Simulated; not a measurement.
System: WS₂.

How it was computed, with an electronic-structure code: relaxed lattice of one prototype by several density functionals, zero stress, symmetry kept, spin-unpolarised plane waves.

- prototype: 3R (MoS2) bulk
- atoms in cell: 3
- periodic directions: 3

Describe the result: the volume per atom by functional. The cases: PBE-D3(BJ); r2SCAN+rVV10; PBE-D4.

PBE-D3(BJ) gives 17.388 Å³, PBE-D4 17.489 Å³ and r2SCAN+rVV10 18.114 Å³.

| functional | volume per atom (Å³) | lattice constant a (Å) | lattice constant c (Å) |
| --- | --- | --- | --- |
| PBE-D3(BJ) | 17.388 | 3.158 | 18.125 |
| r2SCAN+rVV10 | 18.114 | 3.172 | 18.712 |
| PBE-D4 | 17.489 | 3.159 | 18.214 |

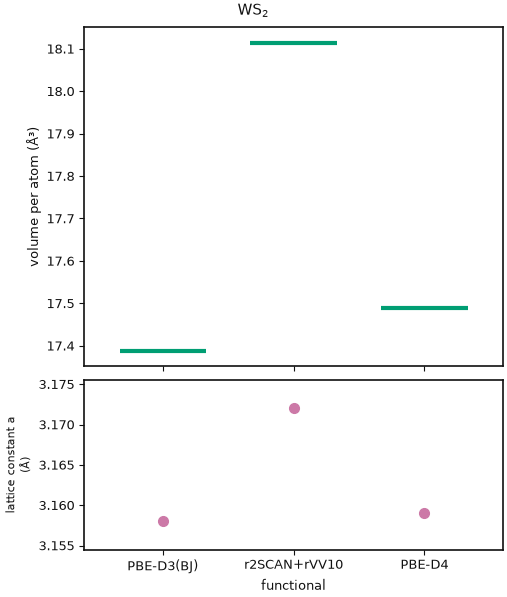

Run times: 3 timed runs behind this (inputs of 3 atoms) took 5.3 to 43 s of wall time each, on 4 threads of Intel Xeon 6975P-C (Granite Rapids). The hosts were shared with other jobs. The program was a development build.
